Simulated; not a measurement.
```
CELL_PARAMETERS angstrom
2.57246 0.00000 0.00000
0.00000 2.57246 0.00000
0.00000 0.00000 2.57246
ATOMIC_POSITIONS crystal
Co 0.00000 0.00000 0.00000
O 0.50000 0.50000 0.50000
```

Space group Pm-3m; started from the CsCl (B2) prototype, which need not be the ambient phase; spin-polarised.

Level of theory: DFT PBEsol, scalar-relativistic, plane waves, PAW.

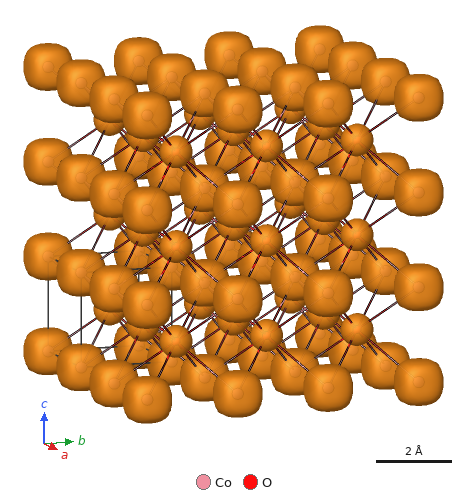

CoO. Isosurfaces of the spin density at +0.4 (orange) and −0.4 e/Å³ (purple), seen slightly off an axis. Sticks mark near contacts.

> Where is the spin, and how is it ordered?

The largest spin moments sit on Co: +2.5 μB in one cell of 2 atoms, with smaller moments on other sites: O (up to +0.49 μB): parallel main moments, as the calculation's own cell holds one site of this kind. The cell of the calculation (2 atoms) carries 3.0 μB of net spin moment. Only one sign reaches the isovalue.

A run of the PBEsol single point behind this (2 atoms in its input) took 13 s of wall time on one thread of Arm Neoverse V1, with a peak memory of 0.35 GiB. The host was shared, so the time is rough. The program was a development build.
